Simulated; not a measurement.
System: C.

Computed with an electronic-structure code: relaxed lattice of one prototype by several density functionals, zero stress, symmetry kept, spin-unpolarised plane waves.

- prototype: diamond
- atoms in cell: 2
- periodic directions: 3

What does the calculation give for the volume per atom by functional? The cases: HSE06; PBE; PBEsol; r2SCAN; LDA.

The least value, 5.507 Å³, is that of LDA, and the largest, 5.695 Å³, that of PBE. In rising order: LDA (5.507), HSE06 (5.571), PBEsol (5.610), r2SCAN (5.641), PBE (5.695), in Å³. The lattice constant a, in Å, is 3.545 for HSE06, 3.572 for PBE, 3.554 for PBEsol, 3.560 for r2SCAN and 3.532 for LDA.

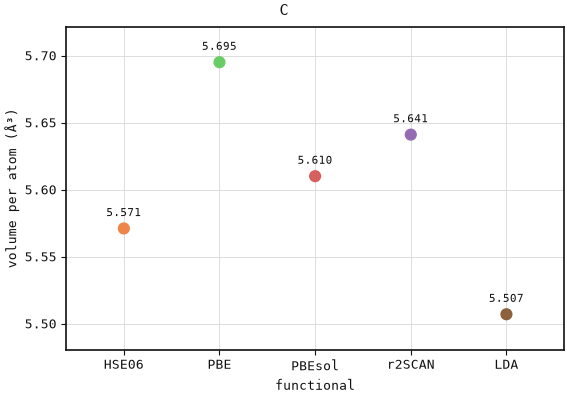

Run times: 5 timed runs behind this (inputs of 2 atoms) took 2 to 27 s of wall time each (median 2.5 s), on 4 threads of Intel Xeon Platinum 8259CL (Skylake/Cascade Lake). The hosts were shared, and the program was a development build.
